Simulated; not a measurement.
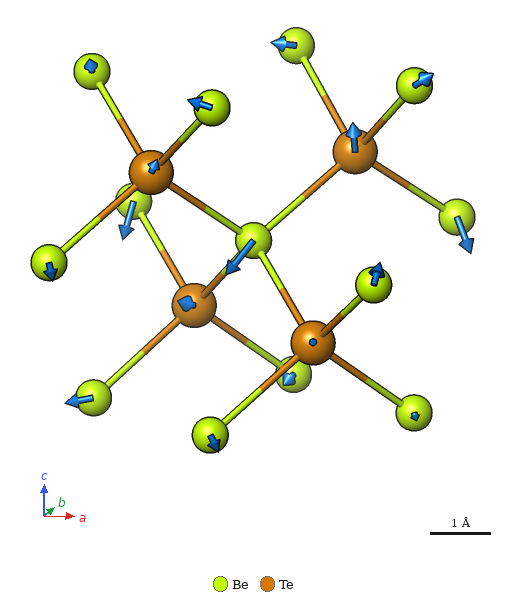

This is a relaxation of a defect cell of composition Be$_{33}$Te$_{32}$ (cell charge +2). The starting structure is drawn; blue arrows show the displacements, 10 times their true length.

A ball-and-stick model of the atoms within 4.2 Å of the atom that moves most (axes of the cell of the calculation), seen slightly off an axis.

Level of theory: DFT, PBEsol, PAW, plane waves. Settings: plane-wave cutoff 420 eV; k-point mesh 1 × 1 × 1; mesh shifted by (0.25, 0.25, 0.25); no spin polarisation; atoms relaxed in a fixed cell; force threshold 0.03 eV/Å; at most 80 steps.

Question: What happened in the run?

Answer: The energy falls by 0.392 eV per cell of the calculation in 3 accepted moves (4 points after the start). The largest force component goes from 0.65 to 0.0095 eV/Å. The line search rejected the trial step at point 3 of the run, counted from 0. A Be atom moves most: 0.077 Å roughly along [−2 −1 −3]. By element the largest moves are Be 0.077 Å, Te 0.060 Å. The cell doesn't change. Some distances before and after: Be–Te 2.389 → 2.480 Å, Be–Te 2.366 → 2.444 Å, Be–Te 2.470 → 2.401 Å, Be–Te 2.449 → 2.401 Å. Bond angles that change, for instance: Te–Be–Te 112.1° → 107.9°, Be–Te–Be 111.4° → 108.0°, Be–Te–Be 108.6° → 111.5°. The run took 6.7 s on 1 × NVIDIA GB300 Max-Q with 8 threads of Arm Neoverse-V2, peak memory 2 GiB.

Limits of the set-up: the cell is charged, on a uniform background, and energies carry no finite-size correction.
